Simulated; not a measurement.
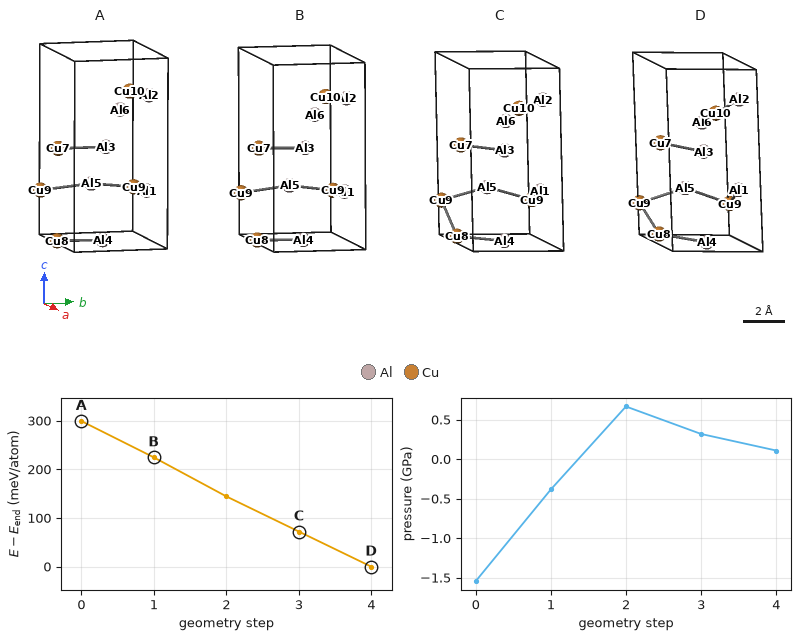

Frames of a relaxation of a crystal of Al3Cu2 (a generated structure, set up in P1) (coarse preliminary run), marked on the history of the run. A ball-and-stick model of the cell of the calculation, seen slightly off an axis.

The calculation used DFT PBE, scalar-relativistic, plane waves, PAW. Settings: plane-wave cutoff 420 eV; k-point mesh 6 × 6 × 4; occupations gaussian; smearing width 0.2 eV; no spin polarisation; cell and atoms relaxed; force threshold 0.025 eV/Å; at most 60 steps.

Question: What happens along the run?

Answer: The run was cut off at its time limit before the relaxation converged, so the last structure is only a point on the way. The largest move relative to the cell is that of Cu10, 0.64 Å along [0 −1 −1]. By element the largest moves are Cu 0.64 Å, Al 0.55 Å. The drawn cell changes as follows: a 4.635 → 4.296 Å (−7.3 %), b 4.829 → 4.653 Å (−3.6 %), c 9.533 → 9.132 Å (−4.2 %), α 91.9° → 96.4°, β 89.4° → 90.0°, γ 87.6° → 86.0°; the volume changes by −15.1 %. Among the contacts that change: Cu8–Cu9 3.273 → 2.531 Å, Cu7–Cu10 3.343 → 2.628 Å, Cu8–Cu9 (another image) 3.017 → 2.378 Å, Cu7–Cu10 (another image) 3.193 → 2.625 Å. New near contacts form: Cu7–Cu10 (3.19 → 2.62 Å), Cu7–Cu10 (3.34 → 2.63 Å), Cu8–Cu9 (3.02 → 2.38 Å), Cu8–Cu9 (3.27 → 2.53 Å). Among the angles between lasting bonds that change: Cu10–Al2–Cu10 167.2° → 124.0°, Al2–Cu10–Al2 167.2° → 124.0°, Al1–Cu9–Al1 163.6° → 121.2°. The space group stays P1 (No. 1). After 4 geometry steps the energy has fallen by 299 meV per atom. The largest force component goes from 1.6 to 0.88 eV/Å. The pressure goes from −1.54 to 0.11 GPa. From step 0 to 1: Al6 moves most (0.19 Å), volume −5.1 %, energy −74.7 meV per atom. From step 1 to 3: Cu atoms move most (0.36 Å), volume −7.6 %, energy −152 meV per atom. From step 3 to 4: Cu10 moves most (0.19 Å), volume −3.2 %, energy −72.2 meV per atom.

| step | E − E(0), meV/atom | largest force component, eV/Å | pressure, GPa | volume, Å³/atom |
| --- | --- | --- | --- | --- |
| 0 | 0.00 | 1.6090 | -1.54 | 21.305 |
| 1 | -74.71 | 0.9878 | -0.38 | 20.215 |
| 2 | -154.92 | 0.9457 | 0.67 | 19.205 |
| 3 | -227.19 | 0.8732 | 0.32 | 18.687 |
| 4 | -299.39 | 0.8760 | 0.11 | 18.096 |

Time and hardware: the PBE cell relaxation behind this (10 atoms in its input) was stopped at its time limit after 7.4 min of wall time on one thread of Intel Xeon Platinum 8488C (Sapphire Rapids), with a peak memory of 0.91 GiB. The command was `dft run input.yaml --threads 1 --pin off --max-ram 2560MiB --backend cpu --events-out ev --progress --plain --runs-dir out`. The host was shared, and the program was a development build.
